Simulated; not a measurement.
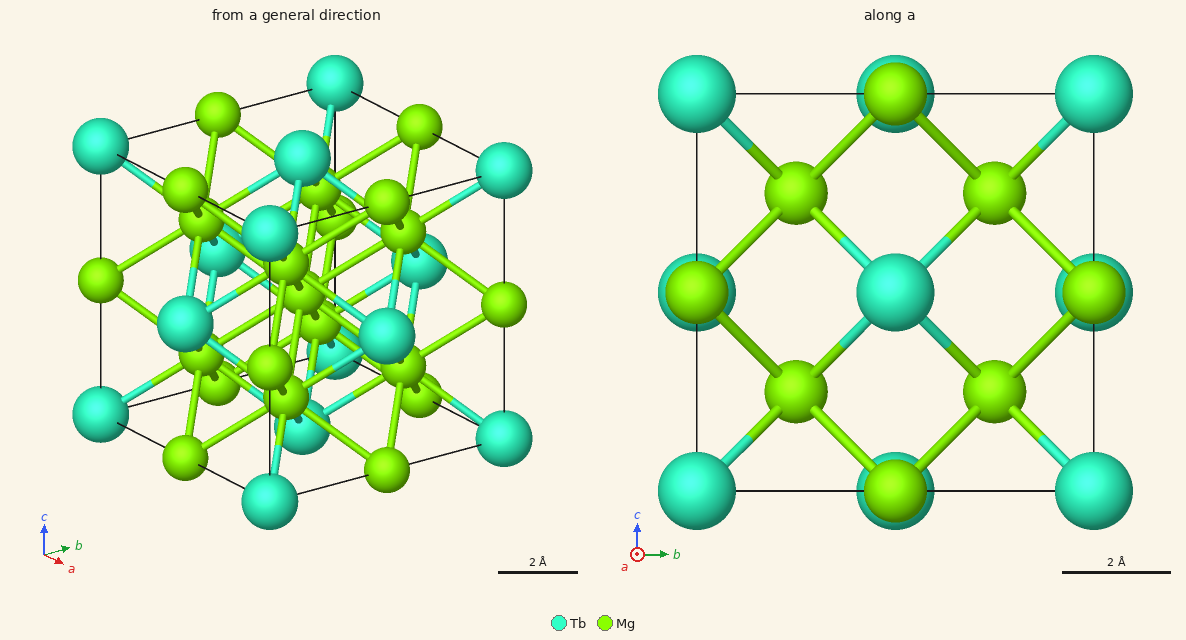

This ball-and-stick model is shown from a general direction and along the a axis. Atoms at the boundary of the conventional unit cell (the box) are drawn once for each face, edge or corner they touch.

Q: What ratio of elements does the structure have?

A: TbMg₃. The cell holds 4 Tb, 12 Mg, counting shared atoms by their share.

Q: Which of the Bravais lattices applies?

A: Face-centred cubic.

Q: What is the Hermann-Mauguin symbol of the space group?

A: Fm-3m (No. 225), with Tb on 4a, Mg on 4b and Mg on 8c.

Q: Which textbook structure type do you recognise?

A: D0₃ (BiF₃ or Fe₃Al type).

Q: How far does the bonding extend?

A: The bonds build a three-dimensional framework.

The initial geometry was a structure type known for this compound. The cell was then strained or its atoms displaced on purpose. It was relaxed at fixed volume with the program, DFT PBE+U, scalar-relativistic, plane waves, PAW.

Time and hardware: the PBE+U fixed-volume relaxation behind this (8 atoms in its input) took 64 s of wall time on 2 threads of Arm Neoverse V1, with a peak memory of 1.1 GiB. The host was shared, and the program was a development build.
